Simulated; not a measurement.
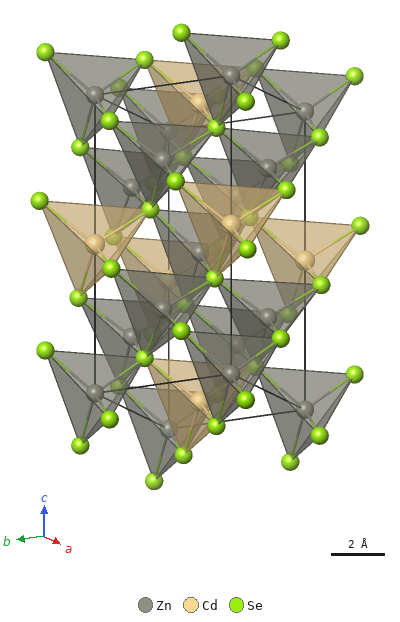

Figure 1. The structure as given in the input (polyhedral view of the cell 2 times as large as that of the calculation, set on its symmetry axes, seen at an oblique angle; polyhedra are completed across the faces of the cell).

# Geometry relaxation of Zn₃CdSe₄ (part 1 of 2)

Zn₃CdSe₄ (I-42m, 8 atoms in the cell), computed with DFT PBE, scalar-relativistic, plane waves, PAW, no spin polarisation.

The structure was made by a generator, so it may or may not be a known phase.

Log
```
Engine: dft, aarch64-unknown-linux-gnu
Pseudopotentials: kind: paw
Pseudopotential: Zn, paw, valence charge 12, recommended cutoff 420 eV (normal), Zn.paw
Pseudopotential: Cd, paw, valence charge 20, recommended cutoff 420 eV (normal), Cd.paw
Pseudopotential: Se, paw, valence charge 16, recommended cutoff 420 eV (normal), Se.paw
Functional definition: PBE
  parameter kappa = 0.804
  parameter beta = 0.06672455060314922
  exchange = pbe_x(kappa = kappa, mu = beta*pi^2/3)
  correlation = pbe_c(beta = beta)
Crystal: 8 atoms, lattice volume = 199.739 Å³
Basis set: ecut = 420 eV, 3891 PW (Γ), exchange–correlation on 96×96×96 points (8 copies of the dense FFT grid, shifted against one another)
Bands: 72, of which v1, the nominal top of the filled ones, is band 60 counted from 1 (59 counted from 0)
Symmetry: 8 space group operations
Space group: I-42m (ITA 121), of the structure as read, at distance tolerance 5.8e-5 Å
k-points: 59 of 512 (time reversal used)
Non-local potential: Zn, projectors of the file, l = 0: 2, l = 1: 2, l = 2: 3, l = 3: 1
Non-local potential: Cd, projectors of the file, l = 0: 3, l = 1: 2, l = 2: 2, l = 3: 1
Non-local potential: Se, projectors of the file, l = 0: 2, l = 1: 2, l = 2: 3, l = 3: 1
PAW form: soft (Blöchl's): semilocal exchange-correlation on the pseudo side does not see the compensation charge
PAW one-centre angular grid: Zn, 590 points (default); XC on 64 Gauss nodes
PAW one-centre angular grid: Cd, 590 points (default); XC on 64 Gauss nodes
PAW one-centre angular grid: Se, 590 points (default); XC on 64 Gauss nodes
Initial density: superposition of atomic densities (neutral atoms: chi_scale 0, normalization atom), corrected by the library's trained network
Initial wavefunctions: pseudopotential atomic-orbital guess
Functional: x = pbe(κ = 0.804, μ = 0.2195149727645171), c = pbe(β = 0.06672455060314922)
SCF iter   1: F=—  HF=-40093.347008 eV  |F-HF|=—  |Δ(HF+E_count)|=         —  Δρ=8.91e-4  dr2=2.82e-3  ethr=1.77e-3  ⟨swp⟩=6.1  Hψ=14998  notcnv=0  defer=5
preconditioner: auto → Resta (q_TF=auto, 2.506 Å⁻¹)  ε∞=5.1  [insulator: Δε(μ)=0.913 eV  Ē_g=11.011 eV  σ=0.020 eV  W_gap=1.00  n_scr=60 (ndim 8)  ℏωp=22.3 eV  f_vac=0.151  D(μ)=0.00/eV (n_scr^D=0)  ε∞_Penn≈5.1]
SCF iter   2: F=—  HF=-40093.348505 eV  |F-HF|=—  |Δ(HF+E_count)|=   1.50e-3  Δρ=5.55e-4  dr2=8.60e-4  ethr=2.35e-6  ⟨swp⟩=2.1  Hψ=8035  notcnv=0  defer=256
SCF iter   3: F=—  HF=-40093.348631 eV  |F-HF|=—  |Δ(HF+E_count)|=   1.26e-4  Δρ=4.08e-4  dr2=2.11e-4  ethr=7.17e-7  ⟨swp⟩=2.0  Hψ=5977  notcnv=0  defer=256
SCF iter   4: F=—  HF=-40093.348549 eV  |F-HF|=—  |Δ(HF+E_count)|=   8.17e-5  Δρ=1.18e-4  dr2=2.60e-5  ethr=1.76e-7  ⟨swp⟩=2.0  Hψ=5467  notcnv=0  defer=256
SCF iter   5: F=—  HF=-40093.348536 eV  |F-HF|=—  |Δ(HF+E_count)|=   1.36e-5  Δρ=5.91e-5  dr2=9.91e-6  ethr=2.17e-8  ⟨swp⟩=2.0  Hψ=4459  notcnv=0  defer=256
SCF iter   6: F=—  HF=-40093.348552 eV  |F-HF|=—  |Δ(HF+E_count)|=   1.67e-5  Δρ=1.98e-5  dr2=7.29e-7  ethr=8.26e-9  ⟨swp⟩=2.0  Hψ=5998  notcnv=0  defer=256
SCF iter   7: F=-40093.348553 eV  HF=-40093.348553 eV  |F-HF|=1.07e-7  |Δ(HF+E_count)|=   7.89e-7  Δρ=6.99e-6  dr2=6.95e-8  ethr=8.33e-11  ⟨swp⟩=10.5  Hψ=33794  notcnv=0
SCF 1 converged in 7 iterations: F = -40093.348553 eV  dr2 = 6.95e-8
  greatest PAW one-centre occupation: 1.000 electrons in one spin orbital (limit 2), on the Cd atom at site 3 (counted from 0), in its partial waves of l = 0
relax step   1: F+E_penalty+E_count = -40093.34855332 eV  Δ(F+E_penalty+E_count) = +0.000e0 eV  max|allowed force component| = 2.261e-2 eV/Å  Δτ_max = 0.0000 Å  P = +0.005 GPa  Ω = 199.739 Å³  (7 SCF iters, dr2 threshold 1.00e-7 eV, accepted)
Crystal: 8 atoms, lattice volume = 199.633 Å³
Initial density: handed on by an earlier stage of this run
Initial wavefunctions: those handed on with the density
iter 1 solved again at ethr=1.69e-7 eV; its pass at ethr=3.10e-3 eV (dr2=2.03e-4 eV) is discarded
SCF iter   1: F=—  HF=-40093.348868 eV  |F-HF|=—  |Δ(HF+E_count)|=         —  Δρ=3.72e-4  dr2=2.04e-4  ethr=1.69e-7  ⟨swp⟩=2.0  Hψ=17247  notcnv=0
preconditioner: auto → Resta (q_TF=auto, 2.506 Å⁻¹)  ε∞=5.1  [insulator: Δε(μ)=0.926 eV  Ē_g=11.010 eV  σ=0.020 eV  W_gap=1.00  n_scr=60 (ndim 8)  ℏωp=22.3 eV  f_vac=0.149  D(μ)=0.00/eV (n_scr^D=0)  ε∞_Penn≈5.1]
SCF iter   2: F=—  HF=-40093.348821 eV  |F-HF|=—  |Δ(HF+E_count)|=   4.67e-5  Δρ=1.70e-4  dr2=3.69e-5  ethr=1.69e-7  ⟨swp⟩=2.2  Hψ=5229  notcnv=0
SCF iter   3: F=—  HF=-40093.348795 eV  |F-HF|=—  |Δ(HF+E_count)|=   2.62e-5  Δρ=5.54e-5  dr2=3.45e-6  ethr=3.07e-8  ⟨swp⟩=2.0  Hψ=7168  notcnv=0
SCF iter   4: F=—  HF=-40093.348762 eV  |F-HF|=—  |Δ(HF+E_count)|=   3.28e-5  Δρ=2.10e-5  dr2=6.72e-7  ethr=2.87e-9  ⟨swp⟩=2.0  Hψ=5841  notcnv=0
SCF iter   5: F=—  HF=-40093.348763 eV  |F-HF|=—  |Δ(HF+E_count)|=   3.58e-7  Δρ=8.63e-6  dr2=1.17e-7  ethr=5.60e-10  ⟨swp⟩=2.0  Hψ=6136  notcnv=0
SCF iter   6: F=-40093.348763 eV  HF=-40093.348763 eV  |F-HF|=4.68e-9  |Δ(HF+E_count)|=   2.33e-8  Δρ=2.49e-6  dr2=9.64e-9  ethr=2.66e-11  ⟨swp⟩=7.0  Hψ=24149  notcnv=0
SCF 2 converged in 6 iterations: F = -40093.348763 eV  dr2 = 9.64e-9
relax step   2: F+E_penalty+E_count = -40093.34876263 eV  Δ(F+E_penalty+E_count) = -2.093e-4 eV  max|allowed force component| = 9.486e-3 eV/Å  Δτ_max = 0.0054 Å  P = +0.042 GPa  Ω = 199.633 Å³  energy of the carried Pulay correction = +3.080e-5 eV  (6 SCF iters, dr2 threshold 3.19e-8 eV, accepted)
Initial wavefunctions: pseudopotential atomic-orbital guess (no wavefunctions were taken with the density)
iter 1 solved again at ethr=7.32e-8 eV; its pass at ethr=3.10e-3 eV (dr2=8.79e-5 eV) is discarded
SCF iter   1: F=—  HF=-40093.348759 eV  |F-HF|=—  |Δ(HF+E_count)|=         —  Δρ=2.82e-6  dr2=1.07e-8  ethr=7.32e-8  ⟨swp⟩=3.0  Hψ=27416  notcnv=0
eigensolver tolerance schedule: the retry pair's looser diagonalisation over-reported the residual by 8218.41 of it (diagonalisation noise at 0.24 of the residual, at the tolerance the schedule requests for it); recorded, not acted on — ethr = c·dr2/N_el stays at c = 1.0e-1
preconditioner: auto → Resta (q_TF=auto, 2.506 Å⁻¹)  ε∞=5.1  [insulator: Δε(μ)=0.926 eV  Ē_g=11.009 eV  σ=0.020 eV  W_gap=1.00  n_scr=60 (ndim 8)  ℏωp=22.3 eV  f_vac=0.149  D(μ)=0.00/eV (n_scr^D=0)  ε∞_Penn≈5.1]
SCF iter   2: F=—  HF=-40093.348731 eV  |F-HF|=—  |Δ(HF+E_count)|=   2.85e-5  Δρ=1.67e-6  dr2=4.43e-9  ethr=8.91e-12  ⟨swp⟩=2.5  Hψ=8134  notcnv=0
SCF iter   3: F=—  HF=-40093.348731 eV  |F-HF|=—  |Δ(HF+E_count)|=   4.68e-9  Δρ=1.02e-6  dr2=1.56e-9  ethr=3.69e-12  ⟨swp⟩=2.0  Hψ=5948  notcnv=0
SCF iter   4: F=—  HF=-40093.348731 eV  |F-HF|=—  |Δ(HF+E_count)|=  3.35e-10  Δρ=2.98e-7  dr2=2.17e-10  ethr=1.30e-12  ⟨swp⟩=2.0  Hψ=5841  notcnv=0
SCF iter   5: F=-40093.348731 eV  HF=-40093.348731 eV  |F-HF|=7.28e-11  |Δ(HF+E_count)|=  3.06e-10  Δρ=1.28e-7  dr2=4.25e-11  ethr=1.00e-12  ⟨swp⟩=5.5  Hψ=18604  notcnv=0
SCF 3 converged in 5 iterations: F = -40093.348731 eV  dr2 = 4.25e-11
relax step   3: F+E_penalty+E_count = -40093.34873096 eV  Δ(F+E_penalty+E_count) = +3.166e-5 eV  max|allowed force component| = 9.463e-3 eV/Å  Δτ_max = 0.0000 Å  P = +0.042 GPa  Ω = 199.633 Å³  stress off target by 4.34e-2 GPa  SCF on the basis re-selected at this cell (its energy is not comparable with the rows above)  (5 SCF iters)
```

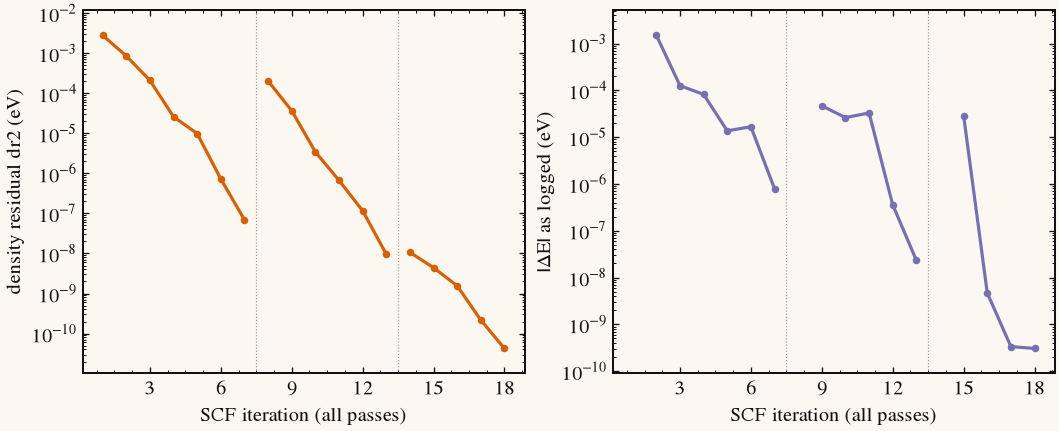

Figure 2. Convergence of the self-consistent field: density residual dr2 and size of the energy change against the SCF iteration. The dotted lines part the SCF passes of the relaxation: geometry steps, rejected trials and re-solves on a re-selected basis. The passes take 7, 6 and 5 iterations.

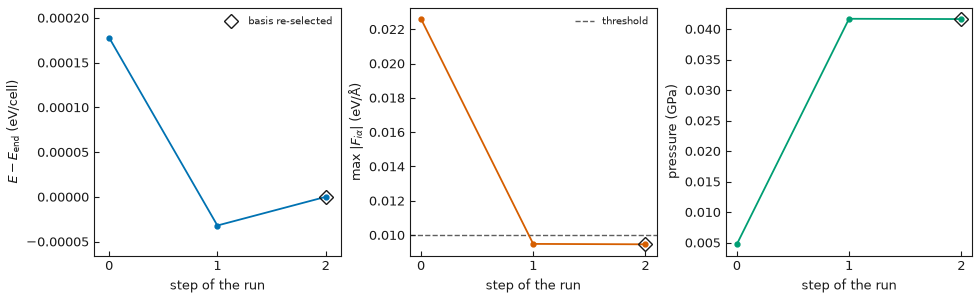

Figure 3. Progress of the relaxation, step by step (the first geometry is step 0 here and step 1 in the log). Over 1 geometry step the energy falls by 0.2 meV per cell of the calculation. Largest force component: 0.023 eV/Å at the start, 0.0095 eV/Å at the end. The pressure goes from 0.00 to 0.04 GPa. The largest moves relative to the cell, 0.005 Å, are those of Se5, Se6, Se7 and Se8. Cd and Zn stay in place. The volume changes by −0.1 %, with a = b 5.849 → 5.850 Å (0.0 %), c 11.675 → 11.668 Å (−0.1 %). Among the contacts that change: Cd4–Se5 2.664 → 2.658 Å. The space group stays I-42m (No. 121). A last SCF at the same geometry on a re-selected plane-wave basis shifts the energy by +0.0 meV per cell of the calculation. (Atoms are counted from 1 in the order of the input.)

```
basis re-selected at this cell: Δ(F+E_penalty+E_count) = +3.166e-5 eV, ΔP = -0.000 GPa vs the last step (what re-selecting the basis moved, of the pressure what is left beyond the Pulay correction that the steps carried, after the strain that the cell walked since its last selection, with what the two solves' SCF thresholds leave and, on support functions, any second-order correction that the steps lacked; it is no measure of the basis error at this ecutwfc). This SCF's stress stands 4.34e-2 GPa from its target on what of the cell is left free (relax.cell.stress_tol is 5.00e-2 GPa) and its largest allowed force component is 9.46e-3 eV/Å (relax.f_tol is 1.00e-2 eV/Å): within both
SCF converged after 5 iterations
Free energy (F): -40093.348731 eV
Harris-Foulkes:  -40093.348731 eV  (|F-HF|=7.28e-11)
Internal energy: -40093.348731 eV  (E = F + TS)
E sigma→0 (E₀):  -40093.348731 eV
Fermi energy:    6.970969 eV
--- Per-component energies (eV) ---
  E_band       = -2080.836000
  E_kinetic    = 1370.728060
  E_local      = -19772.844009  (includes V_loc(G=0)·N_el)
  E_nonlocal   = -505.761643
  E_hartree    = 9227.019462
  E_xc         = -1003.519577
  E_vxc        = -768.071454  (∫ρ·V_xc dr)
  E_paw        = -17214.531328  (= ΣΔE_a)
  E_vpaw       = -858.922311  (= ΣTr[D̂ρ^β])
  E_aug_tail   = -0.003407  (compensation charges beyond the density's cutoff)
  E_ewald      = -12194.436289
  E_smearing   = -0.000000  (= −TS)
  E_closure    = -0.000000  (closes the sum)
  Σ components = -40093.348731   (vs F -40093.348731, Δ=0.00e0)
--- Forces (eV/Å), atoms counted from 1 ---
  atom   1  Zn     0.00000000    -0.00000000     0.00000000
  atom   2  Zn    -0.00000000    -0.00000000     0.00000000
  atom   3  Zn    -0.00000000    -0.00000000     0.00000000
  atom   4  Cd    -0.00000000    -0.00000000     0.00000000
  atom   5  Se    -0.00728423    -0.00728423    -0.00946252
  atom   6  Se     0.00728423    -0.00728423     0.00946252
  atom   7  Se     0.00728423     0.00728423    -0.00946252
  atom   8  Se    -0.00728423     0.00728423     0.00946252
  max |Σ_I F_I| component: 1.82e-17 eV/Å
--- Stress (GPa, compression-positive) ---
        0.043406      -0.000000      -0.000000
       -0.000000       0.043406       0.000000
       -0.000000       0.000000       0.038079
  P = ⅓ Tr σ = 0.0416 GPa (0.416 kbar)
--- Band table (eV; the first three rows and the last of 59) ---
  k-point 0: bands = ["-95.1177", "-56.1867", "-56.1867", "-56.1855", "-40.2234", "-40.2233", "-40.2233", "-40.2233", "-40.2231", "-40.2230", "-40.2228", "-40.2228", "-40.2155", "-40.2155", "-40.2154", "-40.2154", "-40.2154", "-40.2154", "-40.2154", "-40.2153", "-40.2136", "-40.2136", "-40.2134", "-40.2134", "-6.3566", "-5.5181", "-5.5117", "-5.5117", "-1.1272", "-1.1100", "-1.1100", "-1.0912", "-1.0879", "0.1859", "0.1859", "0.1910", "0.2716", "0.2908", "0.3234", "0.3234", "0.3401", "0.4270", "0.4451", "0.4484", "0.4735", "0.5743", "0.6435", "0.6435", "1.8977", "1.9524", "2.6159", "3.9633", "4.0844", "4.0844", "4.0972", "4.5807", "4.5807", "6.4718", "6.5077", "6.5077", "7.4340", "9.6248", "9.9534", "11.7009", "11.8294", "11.9155", "11.9155", "12.3451", "12.3451", "12.3520", "13.3278", "13.3278"]
```

Time and hardware: the PBE cell relaxation behind this (8 atoms in its input) needed 4.3 min (wall time) on one thread of Arm Neoverse V2, with a peak memory of 0.86 GiB. The command was `dft run input.yaml --threads 1 --pin off --max-ram 2560MiB --backend cpu --events-out ev --progress --plain --runs-dir out`. The host was shared, so the time is rough. The program was a development build.
